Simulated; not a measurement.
Run report: GeSe, single-point calculation

GeSe (Fm-3m, 2 atoms in the cell), computed with DFT, LDA, plane waves, PAW, no spin polarisation.

The structure was built on a prototype by a generator. The geometry comes from this level: r2SCAN. It belongs to a series of runs on one base structure; here: drawn settings. Figures and captions count atoms from 1; the log counts them from 0 in places.

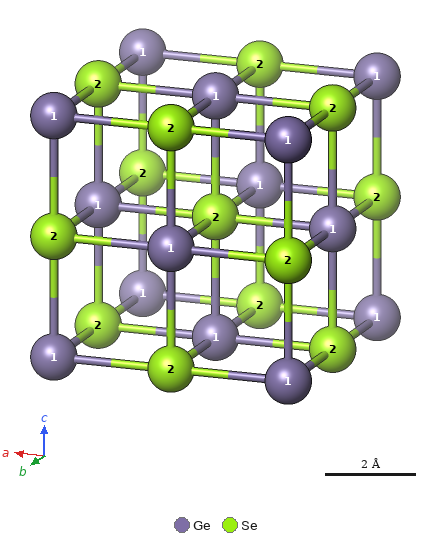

*The input geometry (ball-and-stick view of the cell 4 times as large as that of the calculation, set on its symmetry axes, seen at an oblique angle; atoms are numbered from 1 in the order of the input).*

Near neighbours in the crystal (not all of them lie inside the picture): Ge has 6 Se at 2.81 Å; Se has 6 Ge at 2.81 Å.

Input file:
```yaml
crystal:
  lattice:
    - [0.0, 2.8108905625, 2.8108905625]
    - [2.8108905625, 0.0, 2.8108905625]
    - [2.8108905625, 2.8108905625, 0.0]
  atoms:
    - { symbol: Ge, position: [0.0, 0.0, 0.0] }
    - { symbol: Se, position: [0.5, 0.5, 0.5] }
kpoints:
  mp_grid: { grid: [8, 8, 8] }
hamiltonian:
  xc: lda
scf:
  occupations: { method: fermi_dirac, width: 0.02 }
output:
  optics:
    e_range: [0.5, 6]
    de: 0.2
    sigma: 0.25
    scissors: 0
    scheme: gaussian
    drude_damping: 0.1
    bands: auto
  write_density: true
  write_potential: true
  elf: true
  volumetric_format: npy
```

Command:
```bash
dft run input.yaml --threads 4 --pin off --max-ram 3686MiB --backend cpu --events-out ev --progress --plain --runs-dir out
```

Log:
```
Engine: dft, aarch64-unknown-linux-gnu
Pseudopotentials: kind: paw
Pseudopotential: Ge, paw, valence charge 14, recommended cutoff 420 eV (normal), Ge.paw
Pseudopotential: Se, paw, valence charge 16, recommended cutoff 420 eV (normal), Se.paw
Functional definition: SPW92
  exchange = slater_x
  correlation = pw_c
Crystal: 2 atoms, lattice volume = 44.418 Å³
Basis set: ecut = 420 eV, 893 PW (Γ)
Bands: 19, of which v1, the nominal top of the filled ones, is band 15 counted from 1 (14 counted from 0)
Symmetry: 48 space group operations
Space group: Fm-3m (ITA 225), of the structure as read, at distance tolerance 3.5e-5 Å
k-points: 29 of 512
Non-local potential: Ge, projectors of the file, l = 0: 2, l = 1: 2, l = 2: 3, l = 3: 1
Non-local potential: Se, projectors of the file, l = 0: 2, l = 1: 2, l = 2: 3, l = 3: 1
PAW form: soft (Blöchl's): semilocal exchange-correlation on the pseudo side does not see the compensation charge
PAW frozen core: Ge, regenerated for the run's functional, and the local potential with it (the file was generated under x = pbe(κ = 0.804, μ = 0.2195149727645171), c = pbe(β = 0.06672455060314922))
PAW frozen core: Se, regenerated for the run's functional, and the local potential with it (the file was generated under x = pbe(κ = 0.804, μ = 0.2195149727645171), c = pbe(β = 0.06672455060314922))
PAW one-centre angular grid: Ge, 590 points (default); XC on 64 Gauss nodes
PAW one-centre angular grid: Se, 590 points (default); XC on 64 Gauss nodes
Initial density: superposition of atomic densities (neutral atoms: chi_scale 0, normalization atom), corrected by the library's trained network
Initial wavefunctions: pseudopotential atomic-orbital guess
Functional: x = slater, c = lda
SCF iter   1: F=—  HF=-9599.425207 eV  |F-HF|=—  |Δ(HF+E_count)|=         —  Δρ=4.69e-3  dr2=4.59e-3  ethr=1.77e-3  ⟨swp⟩=6.0  Hψ=2417  notcnv=0
preconditioner: auto → none  [insulator: Δε(μ)=0.141 eV  Ē_g=10.084 eV  σ=0.020 eV  W_gap=0.94  n_scr=14 (ndim 8)  ℏωp=17.6 eV  f_vac=0.008  D(μ)=0.04/eV (n_scr^D=0)  ε∞_Penn≈4.1]
SCF iter   2: F=—  HF=-9599.423051 eV  |F-HF|=—  |Δ(HF+E_count)|=   2.16e-3  Δρ=1.97e-3  dr2=6.69e-4  ethr=1.53e-5  ⟨swp⟩=2.2  Hψ=1029  notcnv=0
SCF iter   3: F=—  HF=-9599.422802 eV  |F-HF|=—  |Δ(HF+E_count)|=   2.49e-4  Δρ=2.31e-4  dr2=1.68e-5  ethr=2.23e-6  ⟨swp⟩=2.0  Hψ=894  notcnv=0
SCF iter   4: F=—  HF=-9599.422787 eV  |F-HF|=—  |Δ(HF+E_count)|=   1.49e-5  Δρ=9.79e-5  dr2=3.49e-6  ethr=5.61e-8  ⟨swp⟩=2.0  Hψ=986  notcnv=0
SCF iter   5: F=—  HF=-9599.422788 eV  |F-HF|=—  |Δ(HF+E_count)|=   2.94e-7  Δρ=3.04e-5  dr2=5.55e-7  ethr=1.16e-8  ⟨swp⟩=2.0  Hψ=696  notcnv=0
SCF iter   6: F=—  HF=-9599.422788 eV  |F-HF|=—  |Δ(HF+E_count)|=   5.66e-7  Δρ=1.19e-5  dr2=4.58e-8  ethr=1.85e-9  ⟨swp⟩=2.0  Hψ=974  notcnv=0
SCF iter   7: F=—  HF=-9599.422788 eV  |F-HF|=—  |Δ(HF+E_count)|=   5.41e-8  Δρ=2.88e-6  dr2=2.72e-9  ethr=1.53e-10  ⟨swp⟩=2.0  Hψ=986  notcnv=0
SCF iter   8: F=—  HF=-9599.422788 eV  |F-HF|=—  |Δ(HF+E_count)|=   2.10e-9  Δρ=2.34e-7  dr2=2.20e-11  ethr=9.05e-12  ⟨swp⟩=2.0  Hψ=986  notcnv=0
SCF iter   9: F=-9599.422788 eV  HF=-9599.422788 eV  |F-HF|=7.28e-12  |Δ(HF+E_count)|=  5.46e-12  Δρ=7.04e-8  dr2=1.40e-12  ethr=1.00e-12  ⟨swp⟩=2.3  Hψ=1113  notcnv=0
SCF 1 converged in 9 iterations: F = -9599.422788 eV  dr2 = 1.40e-12
  greatest PAW one-centre occupation: 1.000 electrons in one spin orbital (limit 2), on the Se atom at site 1 (counted from 0), in its partial waves of l = 2
NSCF: frozen V_eff on 29 k-points
Optics k sum: 0 of 29 k-points
Optics k sum: 2 of 29 k-points
Optics k sum: 3 of 29 k-points
Optics k sum: 5 of 29 k-points
Optics k sum: 6 of 29 k-points
Optics k sum: 8 of 29 k-points
Optics k sum: 9 of 29 k-points
Optics k sum: 11 of 29 k-points
Optics k sum: 12 of 29 k-points
Optics k sum: 14 of 29 k-points
Optics k sum: 15 of 29 k-points
Optics k sum: 16 of 29 k-points
Optics k sum: 18 of 29 k-points
Optics k sum: 19 of 29 k-points
Optics k sum: 21 of 29 k-points
Optics k sum: 22 of 29 k-points
Optics k sum: 24 of 29 k-points
Optics k sum: 25 of 29 k-points
Optics k sum: 27 of 29 k-points
Optics k sum: 28 of 29 k-points
Optics k sum: 29 of 29 k-points
Optics k sum: 0 of 29 k-points
Optics k sum: 2 of 29 k-points
Optics k sum: 3 of 29 k-points
Optics k sum: 5 of 29 k-points
Optics k sum: 6 of 29 k-points
Optics k sum: 8 of 29 k-points
Optics k sum: 9 of 29 k-points
Optics k sum: 11 of 29 k-points
Optics k sum: 12 of 29 k-points
Optics k sum: 14 of 29 k-points
Optics k sum: 15 of 29 k-points
Optics k sum: 16 of 29 k-points
Optics k sum: 18 of 29 k-points
Optics k sum: 19 of 29 k-points
Optics k sum: 21 of 29 k-points
Optics k sum: 22 of 29 k-points
Optics k sum: 24 of 29 k-points
Optics k sum: 25 of 29 k-points
Optics k sum: 27 of 29 k-points
Optics k sum: 28 of 29 k-points
Optics k sum: 29 of 29 k-points
Optics k sum: 0 of 29 k-points
Optics k sum: 2 of 29 k-points
Optics k sum: 3 of 29 k-points
Optics k sum: 5 of 29 k-points
Optics k sum: 6 of 29 k-points
Optics k sum: 8 of 29 k-points
Optics k sum: 9 of 29 k-points
Optics k sum: 11 of 29 k-points
Optics k sum: 12 of 29 k-points
Optics k sum: 14 of 29 k-points
Optics k sum: 15 of 29 k-points
Optics k sum: 16 of 29 k-points
Optics k sum: 18 of 29 k-points
Optics k sum: 19 of 29 k-points
Optics k sum: 21 of 29 k-points
Optics k sum: 22 of 29 k-points
Optics k sum: 24 of 29 k-points
Optics k sum: 25 of 29 k-points
Optics k sum: 27 of 29 k-points
Optics k sum: 28 of 29 k-points
Optics k sum: 29 of 29 k-points
Optics k sum: 0 of 29 k-points
Optics k sum: 2 of 29 k-points
Optics k sum: 3 of 29 k-points
Optics k sum: 5 of 29 k-points
Optics k sum: 6 of 29 k-points
Optics k sum: 8 of 29 k-points
Optics k sum: 9 of 29 k-points
Optics k sum: 11 of 29 k-points
Optics k sum: 12 of 29 k-points
Optics k sum: 14 of 29 k-points
Optics k sum: 15 of 29 k-points
Optics k sum: 16 of 29 k-points
Optics k sum: 18 of 29 k-points
Optics k sum: 19 of 29 k-points
Optics k sum: 21 of 29 k-points
Optics k sum: 22 of 29 k-points
Optics k sum: 24 of 29 k-points
Optics k sum: 25 of 29 k-points
Optics k sum: 27 of 29 k-points
Optics k sum: 28 of 29 k-points
Optics k sum: 29 of 29 k-points
Optics k sum: 0 of 29 k-points
Optics k sum: 2 of 29 k-points
Optics k sum: 3 of 29 k-points
Optics k sum: 5 of 29 k-points
Optics k sum: 6 of 29 k-points
Optics k sum: 8 of 29 k-points
Optics k sum: 9 of 29 k-points
Optics k sum: 11 of 29 k-points
Optics k sum: 12 of 29 k-points
Optics k sum: 14 of 29 k-points
Optics k sum: 15 of 29 k-points
Optics k sum: 16 of 29 k-points
Optics k sum: 18 of 29 k-points
Optics k sum: 19 of 29 k-points
Optics k sum: 21 of 29 k-points
Optics k sum: 22 of 29 k-points
Optics k sum: 24 of 29 k-points
Optics k sum: 25 of 29 k-points
Optics k sum: 27 of 29 k-points
Optics k sum: 28 of 29 k-points
Optics k sum: 29 of 29 k-points
output.optics: what the bands over the 71 summed would add to eps1, eps2 and the energy-loss function is held between a lower and an upper bound (4 Lanczos steps). eps1, eps2 and their loss function (loss_summed_bands) are given on every row as the summed bands alone make them. Along an axis, on a row where the two bounds hold the loss function to about 1 % of the greater of itself and 0.5 % of |1/eps|, its cell (loss_completed) is given, with the completed eps1 and eps2 that it is formed of (a cell that is left empty reads nan in the table and null in the record). The two bounds hold it so along every axis on all 28 rows up to 6.000 eV. The run works to bound the rows up to 39.782 eV and no higher ones: a peak of the loss function over that energy may be left empty with no warning. To have the run work for it, set output.optics.bands.spectra_wanted_up_to to a higher energy. perfect_screening_sum, loss_f_sum_n_eff and, beside carriers, perfect_screening_limit are those of loss_summed_bands: over the bounded function the two sums would run over rows that are not all bounded, and lack what the bands left out lay past the top of the energy grid. Bounded is said of the bands left out alone, which are those that the basis at basis.ecutwfc holds: it says nothing of that cutoff, of the k-point mesh, of what the sum inside its cells errs by (eps2_relative_error), of the factors of all_electron_strengths, nor of how far the SCF is converged. The bands left out are taken at the k-points, and what their mean over the points' cells stands off that by is in neither bound: the run's estimate of it, which the test of a row counts in, is 0.00 % of |eps| at the most among the values given; where the mean stood off by over 0.5 % the points' spread read 0.1 to 3 times that
SCF converged after 9 iterations
Free energy (F): -9599.422788 eV
Harris-Foulkes:  -9599.422788 eV  (|F-HF|=7.28e-12)
Internal energy: -9599.422722 eV  (E = F + TS)
E sigma→0 (E₀):  -9599.422755 eV
Entropy (-TS):   -0.000066 eV (-0.033 meV/atom)
Fermi energy:    9.337132 eV
--- Per-component energies (eV) ---
  E_band       = -517.120858
  E_kinetic    = 228.317595
  E_local      = -4560.841244  (includes V_loc(G=0)·N_el)
  E_nonlocal   = -172.681482
  E_hartree    = 2122.095952
  E_xc         = -178.622006
  E_vxc        = -163.186713  (∫ρ·V_xc dr)
  E_paw        = -3762.506909  (= ΣΔE_a)
  E_vpaw       = -92.920604  (= ΣTr[D̂ρ^β])
  E_aug_tail   = -0.000214  (compensation charges beyond the density's cutoff)
  E_ewald      = -3279.310103
  E_core_change = 4.125688  (= ΣΔE_core)
  E_smearing   = -0.000066  (= −TS)
  E_closure    = 0.000000  (closes the sum)
  Σ components = -9599.422788   (vs F -9599.422788, Δ=0.00e0)
--- Band table (eV; the first three rows and the last of 29) ---
  k-point 0: bands = ["-38.8821", "-38.8821", "-38.8800", "-38.8800", "-38.8800", "-15.9056", "-15.9056", "-15.9019", "-15.9019", "-15.9019", "-5.5990", "3.6796", "7.0301", "7.0301", "7.0301", "13.3180", "13.3180", "13.3180", "15.3276"]
  k-point 1: bands = ["-38.8821", "-38.8821", "-38.8800", "-38.8800", "-38.8800", "-15.9059", "-15.9059", "-15.9018", "-15.9014", "-15.9014", "-5.4459", "2.9758", "7.0402", "7.0402", "7.4745", "12.5436", "12.5436", "12.5605", "15.3066"]
  k-point 2: bands = ["-38.8821", "-38.8821", "-38.8799", "-38.8799", "-38.8799", "-15.9069", "-15.9069", "-15.9014", "-15.8998", "-15.8998", "-5.0173", "1.6060", "7.0947", "7.0947", "8.1577", "11.2799", "11.2799", "11.2828", "15.8026"]
  k-point 28: bands = ["-38.8821", "-38.8820", "-38.8799", "-38.8799", "-38.8796", "-15.9125", "-15.9053", "-15.8998", "-15.8998", "-15.8950", "-3.7225", "0.9011", "3.8452", "3.8452", "8.3816", "10.3803", "14.7830", "14.7830", "16.4856"]
```

File v_z.tsv:
```
# z_ang	v_es[eV]	v_tot[eV]
# format = dft-planar-average/11
# xc	lda
# density_cutoff_ev	1680
# datasets	Ge=:simpson_from_first_knot:soft:shift=-2816765	Se=:simpson_from_first_knot:soft:shift=-2261459
# lattice	0.000000000	2.810890563	2.810890563
# lattice	2.810890563	0.000000000	2.810890563
# lattice	2.810890563	2.810890563	0.000000000
# sites	2
# site	32	0.000000000	0.000000000	0.000000000
# site	34	2.810890563	2.810890563	2.810890563
0.000000	3.644231e0	-6.422266e0
0.147230	3.791357e0	-6.263915e0
0.294459	4.206814e0	-5.808378e0
0.441689	4.818843e0	-5.125582e0
0.588918	5.526755e0	-4.338520e0
0.736148	6.202992e0	-3.612431e0
0.883378	6.646719e0	-3.174508e0
1.030607	6.778192e0	-3.102807e0
1.177837	6.700751e0	-3.282819e0
1.325067	6.584576e0	-3.543195e0
1.472296	6.548445e0	-3.758687e0
1.619526	6.572256e0	-3.922480e0
1.766755	6.609144e0	-4.041803e0
1.913985	6.634560e0	-4.104675e0
2.061215	6.634560e0	-4.104675e0
2.208444	6.609144e0	-4.041803e0
2.355674	6.572256e0	-3.922480e0
2.502903	6.548445e0	-3.758687e0
2.650133	6.584576e0	-3.543195e0
2.797363	6.700751e0	-3.282819e0
2.944592	6.778192e0	-3.102807e0
3.091822	6.646719e0	-3.174508e0
3.239051	6.202992e0	-3.612431e0
3.386281	5.526755e0	-4.338520e0
3.533511	4.818843e0	-5.125582e0
3.680740	4.206814e0	-5.808378e0
3.827970	3.791357e0	-6.263915e0
```

File optics_head.txt:
```
# E[eV]	eps2_interband_xx	eps2_interband_yy	eps2_interband_zz	eps2_interband_xy	eps2_interband_xz	eps2_interband_yz	eps1_interband_xx	eps1_interband_yy	eps1_interband_zz	eps1_interband_xy	eps1_interband_xz	eps1_interband_yz	eps2_xx	eps2_yy	eps2_zz	eps2_xy	eps2_xz	eps2_yz	eps1_xx	eps1_yy	eps1_zz	eps1
# format = dft-optics/6
# intraband_term = drude
# n_periodic_directions = 3
# eps1_interband_at_0(xx yy zz xy xz yz) = 66.222414 66.222414 66.222414 -0.000000 -0.000000 -0.000000
# eps1_interband_at_0_completed(xx yy zz) = 66.248634 66.248634 66.248634
# k_sum = mesh_cells
# eps2_relative_error = 0.0005
# drude_weight_relative_error = 0.0500
# eps1_interband_at_0_relative_error = 0.0074
# f_sum_interband_n_eff(xx yy zz) = 14.926400 14.926400 14.926400
# f_sum_interband_n_eff_momentum_only(xx yy zz) = 11.444629 11.444629 11.444629
# fermi_ev = 9.292067
# fermi_mp_grid = 8 8 8
# fermi_mp_shift = 0 0 0
# occupation_method = fermi_dirac
# smearing_width_ev = 2e-2
# drude_damping_ev = 1e-1
# drude_plasma_energy_squared_ev2(xx yy zz xy xz yz) = 0.093894 0.093894 0.093894 -0.000000 0.000000 0.000000
# drude_plasma_energy_ev(xx yy zz) = 0.306421 0.306421 0.306421
# f_sum_intraband_n_eff(xx yy zz) = 0.003025 0.003025 0.003025
# unresolved_interband_energy_squared_ev2(xx yy zz xy xz yz) = 0.000000 0.000000 0.000000 0.000000 0.000000 0.000000
# f_sum_unresolved_interband_n_eff(xx yy zz) = 0.000000 0.000000 0.000000
# f_sum_n_eff(xx yy zz) = 14.929425 14.929425 14.929425 of n_electrons = 30.000000
# loss_f_sum_n_eff(xx yy zz) = 14.931247 14.931247 14.931247
# perfect_screening_sum(xx yy zz) = 1.000000 1.000000 1.000000
# perfect_screening_sum_on_rows(xx yy zz) = 0.985358 0.985358 0.985358
# perfect_screening_limit(xx yy zz) = 1.000000 1.000000 1.000000
# the maxima of the summed bands' own loss function (the loss_summed_bands columns) are measured between the rows too: peak_sampling_summed_bands says what part of their heights the rows count for, and missed_extrema_summed_bands lists those of which they count for under four fifths, the half width
# peak_sampling_summed_bands_xx(least_part_sampled least_sampled_at_ev n_extrema n_missed) = none
# peak_sampling_summed_bands_yy(least_part_sampled least_sampled_at_ev n_extrema n_missed) = none
# peak_sampling_summed_bands_zz(least_part_sampled least_sampled_at_ev n_extrema n_missed) = none
# peak_sampling_completed and missed_extrema_completed say the same of the loss function that is bounded in the bands left out (the loss_completed columns), of its maxima between two points that are bounded alone
# peak_sampling_completed_xx(least_part_sampled least_sampled_at_ev n_extrema n_missed) = none
# peak_sampling_completed_yy(least_part_sampled least_sampled_at_ev n_extrema n_missed) = none
# peak_sampling_completed_zz(least_part_sampled least_sampled_at_ev n_extrema n_missed) = none
# n_bands = 71
# n_bands_set_by = photon_energy
# the loss_summed_bands columns' heights are not shown to be converged in n_bands (drawn for output.optics.bands)
# valid_up_to_ev = 56.443516
# evaluated_top_ev = 110.200000
# all_electron_strengths = true
# band_completion = completed
# the eps1, eps2 and loss_summed_bands columns, and eps_inf_summed_bands or eps1_interband_at_0, are the summed bands' own on every row. eps_inf is eps_inf_completed where that is given along all three axes. loss_summed_bands is the loss function of that eps1 and eps2 (beside carriers the total's).
# response = whole
# tolerance = 0.01
# method = lanczos_chains
# lanczos_steps = 4
# chains_run = together
# ended_by = wanted_rows_settled
# boundable_up_to_ev = 56.443516
# wanted_up_to_ev = 39.781766
# the run works to bound the rows up to wanted_up_to_ev and no higher ones, so that a peak of the completed columns over that energy may read nan with no warning: a higher spectra_wanted_up_to under output.optics.bands (a deck at auto types it in the place of auto) has the run work for it too
# change_inside_cells = 0.0000 (estimated)
# the bands left out are taken at the k-points, and what their mean over the points' cells stands off that by is in neither bound: this much, as a part of |eps| at the most among the values given, which the test of a row counts in (under method = linear_solves it holds an estimate of how far a sum a
# bound_at_0(xx yy zz) = bounded bounded bounded
# rows_by_bound_xx(bounded bounds_too_wide limited_by_band_error limited_by_mesh_spread above_boundable_range not_finite) = 28 0 0 0 0 0
# rows_by_bound_yy(bounded bounds_too_wide limited_by_band_error limited_by_mesh_spread above_boundable_range not_finite) = 28 0 0 0 0 0
# rows_by_bound_zz(bounded bounds_too_wide limited_by_band_error limited_by_mesh_spread above_boundable_range not_finite) = 28 0 0 0 0 0
# bounded_ranges_ev_xx = 0.600000-6.000000
# bounded_ranges_ev_yy = 0.600000-6.000000
# bounded_ranges_ev_zz = 0.600000-6.000000
```

Results in brief:

- outcome: converged
- space group (tolerance 0.01 Å): Fm-3m (225)
- electrons treated: 30
- free energy: −9599.4228 eV
- Fermi energy: 9.337 eV
- band gap: 0.15 eV
- hardware: 4 threads of Arm Neoverse V2, 24 GiB of memory available, shared host
- wall time: 47 s (CPU time 2.9 min)
- peak memory: 0.86 GiB

Settings chosen away from the usual ones: drawn settings. The program warns: the optical spectrum is taken on partly filled bands.
